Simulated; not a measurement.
# ZrO2 (cubic fluorite): molecular dynamics, part 2 of 4

Aim: for ZrO2 (cubic fluorite), 5 runs in a chain (molecular dynamics).

DFT PBE, scalar-relativistic, plane waves, PAW. Earlier steps stand in the parts before.

## Step 10: The trajectory

The trajectory, every 16 steps (energies from step 0); msd is the mean square displacement from the start, the centre of mass held:

```csv
time (fs),T (K),potential energy change (meV/atom),conserved energy change (meV/atom),volume (Å³/atom),pressure (GPa),msd O (Å²),msd Zr (Å²)
0.0,2492,0.0,0.00,12.90,-5.9,0.000,0.000
32.0,2671,12.2,-0.10,12.93,-1.2,0.307,0.033
64.0,2383,57.9,0.02,13.14,1.6,0.438,0.115
96.0,2648,5.3,-0.13,13.40,-0.6,0.426,0.171
128.0,2808,24.0,-0.45,13.73,-6.0,0.498,0.238
160.0,2139,62.1,0.07,13.90,-10.2,0.591,0.306
192.0,2912,56.4,-0.57,13.93,0.0,0.514,0.326
224.0,2601,132.2,0.07,14.03,-9.3,0.439,0.295
256.0,3004,50.7,0.00,13.78,-5.3,0.347,0.229
288.0,3077,63.8,0.02,13.38,-1.5,0.389,0.216
320.0,3706,17.4,-1.08,13.08,2.9,0.419,0.273
352.0,3574,110.1,-1.07,12.92,-0.2,0.664,0.227
384.0,3411,84.7,-0.64,12.80,-0.9,0.793,0.182
416.0,3578,-13.6,-0.29,12.71,-1.3,0.540,0.222
448.0,3100,26.2,-0.26,12.50,8.1,0.526,0.327
480.0,2029,114.4,-0.06,12.45,10.5,0.548,0.361
512.0,2922,3.3,-0.43,12.45,4.6,0.437,0.256
544.0,3059,-35.6,-0.46,12.34,5.2,0.382,0.143
576.0,2616,-74.5,-0.54,12.26,3.5,0.385,0.105
600.0,2472,-102.0,-0.46,12.21,2.4,0.305,0.105
```

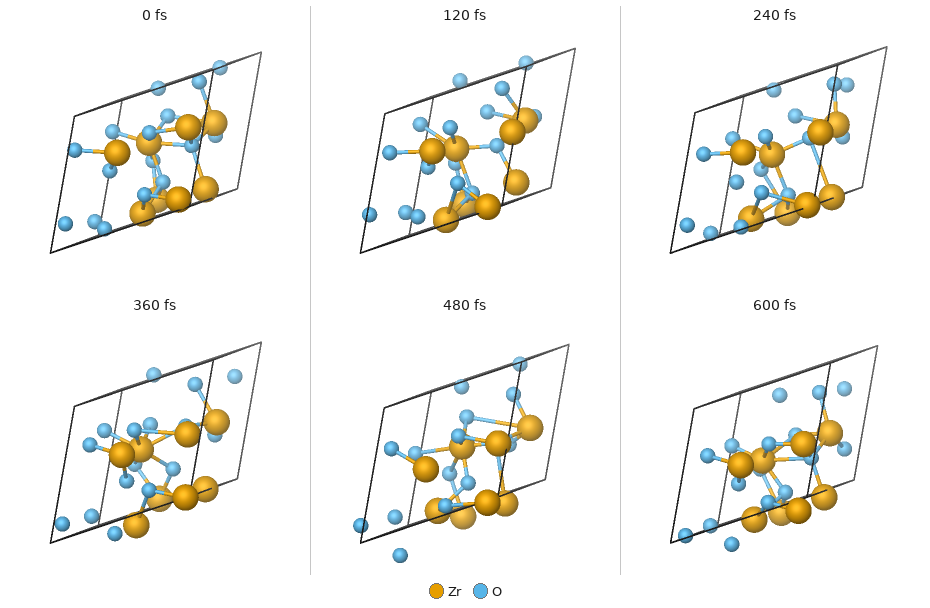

The system at six times, viewed slightly off an axis. Each atom of the cell is drawn once. Atoms are followed across the cell's faces. Sticks are the contacts of the first frame, kept unless stretched by 40 %.

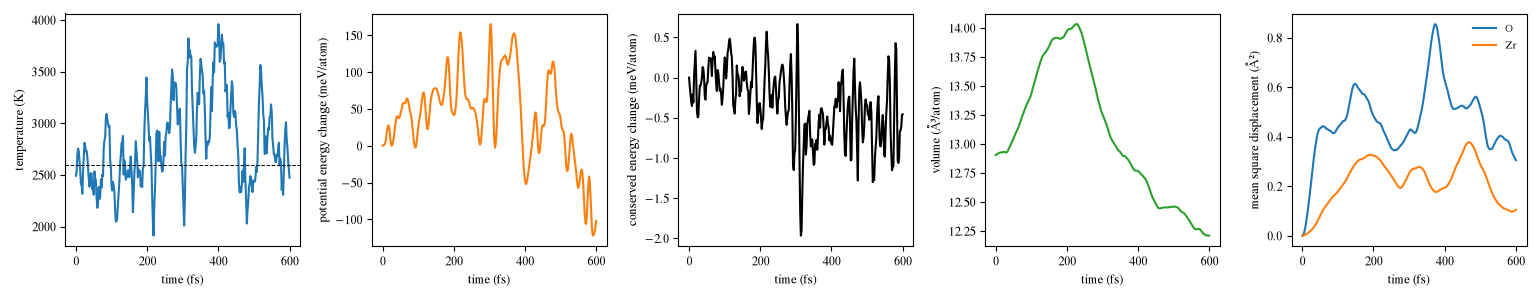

Traces against time; each panel has its own scale. The dashed line is the set temperature.

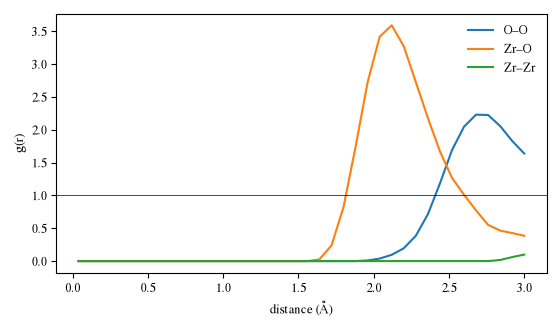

Pair distribution functions over the second half of the run, in bins of 0.08 Å, lightly smoothed, out to 3.1 Å.

First peaks of g(r) (not always the tallest), and, where a minimum follows, the mean number of second-named atoms round a first-named one up to the next minimum:

```csv
pair,peak (Å),height,minimum (Å),neighbours
O–O,2.68,2.2,-,-
Zr–O,2.12,3.6,-,-
```

## Step 11: Positions and forces

Positions (Å) and forces (eV/Å):

```xyz
24
Lattice="0.000 5.497 5.497 5.497 0.000 5.497 5.497 5.497 0.000" Properties=species:S:1:pos:R:3:forces:R:3 pbc="T T T" time_fs=150.0 T=2478 dE=1.8790
Zr    0.154   -0.687   -0.834    0.280    1.527    1.238
Zr    2.528    2.756   -0.300    1.224   -1.495   -1.045
Zr    3.292   -0.202    2.241   -0.778    1.202   -1.133
Zr    5.856    2.317    1.978    1.542   -1.309    1.461
Zr    0.070    2.142    2.128    2.146    2.157   -1.532
Zr    3.262    5.068    2.259    0.581    0.908   -2.335
Zr    3.098    2.265    4.863    0.141   -1.645    0.832
Zr    5.541    4.815    4.921    0.387    1.264   -0.275
O     2.536    0.873    0.552    0.128    0.372    0.669
O     4.101    3.911    0.647    0.598   -0.501    0.269
O     4.544    1.088    3.124   -1.123   -2.383    3.462
O     7.596    4.859    3.888   -1.583    0.240    0.002
O     1.824    5.035    3.478   -2.131   -1.919    1.785
O     4.816    6.227    3.093   -0.754   -1.820    1.997
O     3.630    3.705    6.099    3.710    1.037   -0.340
O     7.971    6.331    6.418    1.142    0.433   -0.538
O     4.863    3.444    3.359   -1.351    2.513    1.714
O     7.669    7.623    2.862   -2.243    0.399    1.446
O     6.548    3.748    6.172    0.260   -1.356    0.873
O    10.723    6.694    5.873   -0.462   -0.568   -0.417
O     5.264    6.131    6.534   -0.277   -1.017   -3.032
O     6.971    8.736    6.175   -2.260    1.311   -3.040
O     7.484    7.527    9.006   -1.172    0.977   -1.056
O     9.913    9.202    9.001    1.995   -0.326   -1.005
24
Lattice="0.000 5.418 5.418 5.418 0.000 5.418 5.418 5.418 0.000" Properties=species:S:1:pos:R:3:forces:R:3 pbc="T T T" time_fs=300.0 T=2405 dE=3.2011
Zr   -0.035   -0.174   -0.251   -3.808   -1.404    0.997
Zr    2.770    2.043   -0.458    0.867   -0.025   -0.312
Zr    2.603   -0.831    2.347   -0.536    1.277   -1.360
Zr    5.291    2.331    2.384   -0.081   -0.904   -1.733
Zr    0.172    2.721    2.081   -3.284   -3.527    0.683
Zr    2.346    4.724    2.100    2.094    2.405    3.496
Zr    2.517    1.864    4.894    0.055    0.748    1.045
Zr    4.855    4.595    4.657    0.996   -0.206    2.258
O     1.560    0.024    0.674    3.028    2.064    1.631
O     3.848    4.157    1.154    4.013   -1.042   -1.853
O     3.902    0.820    3.678   -0.392   -1.528   -0.374
O     6.508    3.985    3.696   -0.928    2.127   -2.004
O     0.798    4.458    3.699    2.379   -3.259   -5.947
O     3.776    5.742    3.730   -2.534    2.833   -1.249
O     3.654    3.381    6.334    2.421    3.151    0.589
O     7.135    6.067    6.403   -0.487    0.246   -1.161
O     3.873    3.237    3.562   -0.812    0.083    0.571
O     6.449    6.771    3.534    0.280    1.687   -0.965
O     6.992    3.432    6.157   -2.678   -2.293    1.262
O    10.187    6.811    6.169    0.158    1.788    1.838
O     4.006    6.530    6.391    0.559    0.423   -0.296
O     6.795    8.396    6.180   -2.948    0.663    1.764
O     6.576    7.176    9.197    0.323   -2.734    0.368
O     9.042    8.950    9.089    1.315   -2.575    0.752
24
Lattice="0.000 5.311 5.311 5.311 0.000 5.311 5.311 5.311 0.000" Properties=species:S:1:pos:R:3:forces:R:3 pbc="T T T" time_fs=450.0 T=2979 dE=0.6714
Zr   -0.407   -0.681   -0.790    2.508    0.722    3.088
Zr    2.172    1.552   -0.468    2.280   -2.070    1.411
Zr    2.640   -1.353    2.116   -2.820    1.586   -3.321
Zr    5.125    2.222    2.439   -0.841   -2.215   -2.915
Zr   -0.007    1.408    2.250    0.942    2.189    0.889
Zr    2.330    4.144    2.331   -0.526    0.938   -0.077
Zr    2.744    1.945    4.801   -1.617   -1.737    4.855
Zr    5.320    4.844    4.918   -4.133   -0.657   -1.513
O     1.623   -0.133    0.402   -0.840    1.569   -0.639
O     4.319    3.447    0.774   -0.854    1.427    0.441
O     3.655    0.821    3.651    2.829   -4.108   -3.530
O     6.418    3.190    4.115    0.330   -2.193   -1.199
O     1.379    2.967    4.116   -4.872    2.673   -3.793
O     3.949    5.954    3.481   -1.957    0.103    1.623
O     3.486    3.491    5.561    3.276    3.646    4.793
O     6.806    5.500    5.691    2.957   -0.481    1.145
O     3.679    3.280    3.432    1.716    0.644   -2.775
O     6.355    5.234    2.840    0.740   -0.604    1.298
O     6.673    2.745    6.573    0.713    0.213    0.413
O     9.775    6.347    5.966   -0.965   -1.395   -1.739
O     4.121    6.303    6.261    0.221   -1.223   -0.308
O     6.894    7.584    6.747    0.887    2.724    1.826
O     6.358    5.716    8.505    0.097   -0.099    0.759
O     9.549    8.773    8.419   -0.071   -1.655   -0.733
24
Lattice="0.000 5.272 5.272 5.272 0.000 5.272 5.272 5.272 0.000" Properties=species:S:1:pos:R:3:forces:R:3 pbc="T T T" time_fs=600.0 T=2472 dE=-2.4486
Zr   -0.395   -0.998   -0.292   -2.311    3.540    2.024
Zr    2.327    1.440   -0.555   -2.611    2.016    4.527
Zr    2.253   -0.716    2.298   -0.629   -1.288    0.618
Zr    5.088    1.564    2.226   -1.914    1.600    0.577
Zr   -0.399    1.899    2.422   -0.265   -1.361   -0.567
Zr    2.352    4.275    2.308    0.725   -0.255   -0.714
Zr    2.458    1.835    4.969   -0.422   -0.780    1.268
Zr    4.975    4.038    4.994    1.520    2.838   -0.451
O     0.976    0.057    1.077   -1.123    0.827   -1.079
O     4.016    3.410    1.423   -0.437    0.114   -0.103
O     3.540    0.174    3.692   -0.500   -0.082    0.580
O     6.593    3.508    4.014   -0.880   -0.623   -1.111
O     1.077    3.489    4.143    3.076   -1.781   -3.607
O     3.409    5.562    3.695    1.206   -3.306   -2.343
O     3.724    3.414    6.419    1.252   -1.179    0.734
O     6.287    5.566    6.647    0.885   -1.995   -1.233
O     3.902    2.742    3.878   -1.092    0.434   -0.533
O     6.008    6.004    3.547    1.430    0.782    1.546
O     6.648    2.964    6.298   -1.869   -0.672    2.423
O     9.031    6.189    6.275   -0.688   -1.103    0.241
O     3.447    5.787    6.331    1.956    2.438   -0.149
O     6.678    8.054    6.614   -1.199   -1.510   -0.045
O     5.834    6.106    9.283    0.587   -0.098   -1.294
O     8.874    7.993    9.202    3.303    1.442   -1.309
```

## Step 12: Molecular dynamics

It takes the final geometry of step 7.

The input, input.yaml:

```yaml
crystal:
  lattice:
    - [0.0, 5.271834086, 5.271834086]
    - [5.271834086, 0.0, 5.271834086]
    - [5.271834086, 5.271834086, 0.0]
  atoms:
    - { symbol: Zr, position: [-0.0848737944, 0.0294456356, -0.1043595782] }
    - { symbol: Zr, position: [-0.1366800201, 0.0314310028, 0.4098962491] }
    - { symbol: Zr, position: [-0.0636345539, 0.499617062, -0.0721766325] }
    - { symbol: Zr, position: [-0.1230812872, 0.5453339956, 0.4198160318] }
    - { symbol: Zr, position: [0.4477022976, 0.0117402112, -0.0874663452] }
    - { symbol: Zr, position: [0.4013373109, 0.036553054, 0.409528983] }
    - { symbol: Zr, position: [0.412124507, 0.5303561775, -0.0641411873] }
    - { symbol: Zr, position: [0.3847129489, 0.5626135459, 0.3811590364] }
    - { symbol: O, position: [0.0149308917, 0.1892950462, -0.0040874535] }
    - { symbol: O, position: [0.0774061625, 0.1924582851, 0.5693864297] }
    - { symbol: O, position: [0.0309021709, 0.6694775976, 0.002026701] }
    - { symbol: O, position: [0.0881091399, 0.6732818531, 0.5773876631] }
    - { symbol: O, position: [0.6217581636, 0.1641278312, 0.0401411897] }
    - { symbol: O, position: [0.5547731404, 0.146196595, 0.5003552411] }
    - { symbol: O, position: [0.5793723708, 0.6382492058, 0.0681468414] }
    - { symbol: O, position: [0.5620409515, 0.6988954308, 0.4936816883] }
    - { symbol: O, position: [0.2577461862, 0.477776978, 0.2623225036] }
    - { symbol: O, position: [0.3359806989, 0.3368032452, 0.8028309263] }
    - { symbol: O, position: [0.2479697314, 0.9467731582, 0.3142238488] }
    - { symbol: O, position: [0.3256342988, 0.8647298687, 0.8482570418] }
    - { symbol: O, position: [0.8224096352, 0.3784811151, 0.2753999713] }
    - { symbol: O, position: [0.7577661132, 0.4967602872, 0.7699418435] }
    - { symbol: O, position: [0.9062134514, 0.8546189549, 0.2521052543] }
    - { symbol: O, position: [0.7891891823, 0.9563342985, 0.7269707074] }
scf:
  occupations: { method: gaussian, width: 0.05 }
output:
  forces: true
  stress: true
hamiltonian:
  xc: pbe
basis:
  ecutwfc: 440
kpoints:
  mp_grid: { grid: [2, 2, 2] }
md:
  timestep: 2.0
  n_steps: 300
  ensemble: npt_langevin
  temperature: 2600
  pressure: 0.0
  fix_cell: [shape]
  initial_velocities: maxwell_boltzmann
  seed: 3
```

The run is started by

```sh
> dft run input.yaml --threads 8 --pin off --max-ram 10240MiB --backend cpu --events-out ev --progress --plain --runs-dir out
```

What it wrote, shortened:

```text
Warning: md: disabling space-group detection — thermal motion breaks the input geometry's symmetry, so no spatial operation reduces the k-mesh or symmetrises the density; time reversal is kept, so that k and −k are solved as one point where they differ and the mesh holds both, and exact [...]
Warning: RAYON_NUM_THREADS=8 ignored (pool sized by the plan → 8); use --threads N
[...]
Pseudopotentials: kind: paw
Pseudopotential: Zr, paw, valence charge 12, recommended cutoff 420 eV (normal), Zr.paw
Pseudopotential: O, paw, valence charge 6, recommended cutoff 420 eV (normal), O.paw
[...]
md step    47: t =    94.00 fs  T =  2322.7 K  F+E_penalty+E_count = -42583.54648447 eV  E_kin = 7.205562 eV  conserved = -42578.44987749 eV  P_inst = -5.4198 GPa  V = 311.8760 Å³  selection 1  (7 SCF iters)
[...]
md step    61: t =   122.00 fs  T =  1706.5 K  F+E_penalty+E_count = -42580.63020911 eV  E_kin = 5.293826 eV  conserved = -42578.43768828 eV  P_inst = 5.2620 GPa  V = 311.7424 Å³  selection 1  (8 SCF iters)
md step    63: t =   126.00 fs  T =  2161.6 K  F+E_penalty+E_count = -42581.55905273 eV  E_kin = 6.705736 eV  conserved = -42578.44787216 eV  P_inst = 4.3711 GPa  V = 312.0303 Å³  selection 1  (8 SCF iters)
```

## Step 13: The log goes on

Output, continued, shortened:

```text
md step    65: t =   130.00 fs  T =  2398.0 K  F+E_penalty+E_count = -42582.80903001 eV  E_kin = 7.439136 eV  conserved = -42578.45998713 eV  P_inst = 1.7868 GPa  V = 312.2837 Å³  selection 1  (7 SCF iters)
[...]
md step    99: t =   198.00 fs  T =  1849.9 K  F+E_penalty+E_count = -42580.58254930 eV  E_kin = 5.738918 eV  conserved = -42578.43771373 eV  P_inst = 4.6314 GPa  V = 312.5968 Å³  selection 1  (8 SCF iters)
[...]
md step   199: t =   398.00 fs  T =  3007.1 K  F+E_penalty+E_count = -42583.91891590 eV  E_kin = 9.328619 eV  conserved = -42578.45023068 eV  P_inst = 5.4035 GPa  V = 295.5851 Å³  selection 1  (8 SCF iters)
md step   201: t =   402.00 fs  T =  3133.9 K  F+E_penalty+E_count = -42584.13629131 eV  E_kin = 9.721957 eV  conserved = -42578.46139203 eV  P_inst = 4.5545 GPa  V = 296.2060 Å³  selection 1  (7 SCF iters)
```

## Step 14: The output, continued

Output, continued, shortened:

```text
md step   203: t =   406.00 fs  T =  2964.7 K  F+E_penalty+E_count = -42583.53500738 eV  E_kin = 9.197330 eV  conserved = -42578.46640954 eV  P_inst = 4.4556 GPa  V = 296.7282 Å³  selection 1  (8 SCF iters)
[...]
md step   227: t =   454.00 fs  T =  2242.8 K  F+E_penalty+E_count = -42582.49103308 eV  E_kin = 6.957659 eV  conserved = -42578.45014563 eV  P_inst = 2.9854 GPa  V = 302.5595 Å³  selection 1  (7 SCF iters)
[...]
  final state: T = 3398.2 K   F+E_penalty+E_count = -42583.94074071 eV   E_kin = 10.542140 eV
  conserved energy: peak-to-peak 5.902e-2 eV (2.459e-3 eV/atom) over 600.0 fs
  cell: V = 301.8408 Å³ at the end; means of 301 rows, the approach among them: V = 303.8523 Å³, P_inst = 1.5714 GPa
  mean static stress (GPa): xx -5.7217  yy 5.6051  zz -3.2235  yz 0.1596  xz 0.0899  xy -0.0466
  the result is of one more SCF, on plane waves selected at the last cell: its energy does not rank with the rows'
```

Run time: 23 min. Hardware: 8 threads of Arm Neoverse N1, shared host; peak memory 1.9 GiB.

## Step 15: What the atoms did

The trajectory, every 16 steps (energies from step 0); msd is the mean square displacement from the start, the centre of mass held:

```csv
time (fs),T (K),potential energy change (meV/atom),conserved energy change (meV/atom),volume (Å³/atom),pressure (GPa),msd O (Å²),msd Zr (Å²)
0.0,2492,0.0,0.00,12.21,2.5,0.000,0.000
32.0,2510,-31.6,0.24,12.23,3.3,0.256,0.030
64.0,2346,-14.6,0.56,12.55,4.2,0.389,0.100
96.0,2230,67.7,0.49,13.00,-5.1,0.415,0.226
128.0,2273,112.4,0.43,13.01,3.2,0.526,0.309
160.0,2112,188.5,0.36,13.02,-3.0,0.715,0.296
192.0,2280,175.4,0.56,13.02,4.8,0.727,0.253
224.0,2876,26.7,0.59,12.93,-0.2,0.441,0.168
256.0,2070,92.9,1.10,12.85,-2.4,0.281,0.132
288.0,2144,101.0,0.67,12.86,-1.2,0.356,0.106
320.0,2189,76.1,0.75,12.73,3.5,0.347,0.059
352.0,2264,61.4,0.83,12.42,-2.7,0.354,0.086
384.0,2376,111.2,0.71,12.28,8.7,0.373,0.154
416.0,2330,175.3,1.14,12.41,5.6,0.326,0.162
448.0,2716,140.6,0.07,12.59,4.2,0.378,0.127
480.0,2301,32.8,1.11,12.67,1.7,0.291,0.061
512.0,2724,-43.8,0.26,12.64,-3.9,0.261,0.052
544.0,2535,84.3,0.31,12.46,6.6,0.432,0.112
576.0,2602,122.7,0.12,12.48,8.1,0.527,0.160
600.0,3398,40.8,-1.03,12.58,4.8,0.458,0.185
```

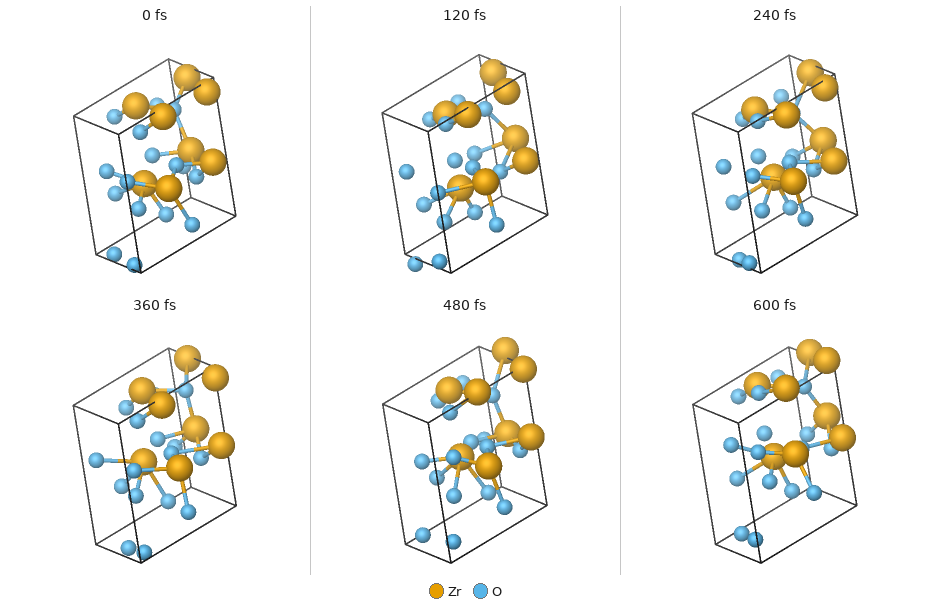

Six frames of the run, seen slightly off an axis. Each atom of the cell is drawn once. Atoms are followed across the cell's faces. Sticks are the contacts of the first frame, kept unless stretched by 40 %.

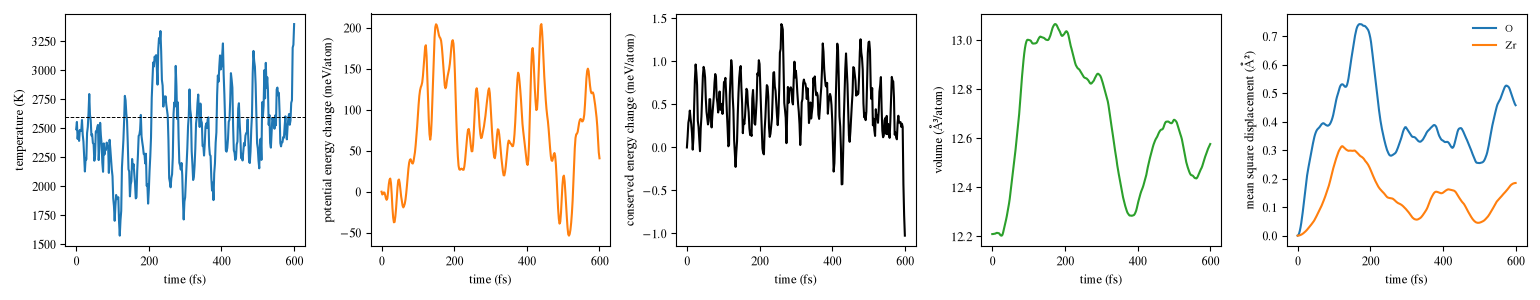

Time series of the run, each on its own scale. The dashed line is the set temperature.

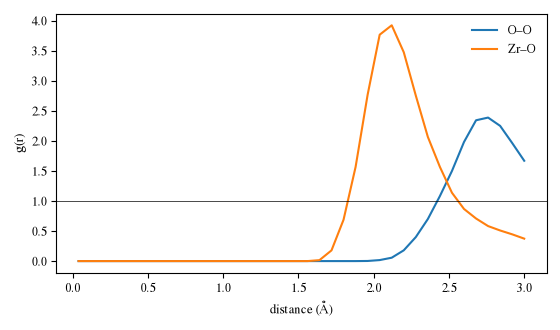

Pair distribution functions over the second half of the run, in bins of 0.08 Å, lightly smoothed, out to 3.1 Å.

First peaks of g(r) (not always the tallest), and, where a minimum follows, the mean number of second-named atoms round a first-named one up to the next minimum:

```csv
pair,peak (Å),height,minimum (Å),neighbours
Zr–O,2.12,3.9,-,-
```

(Continued in part 3 of 4.)
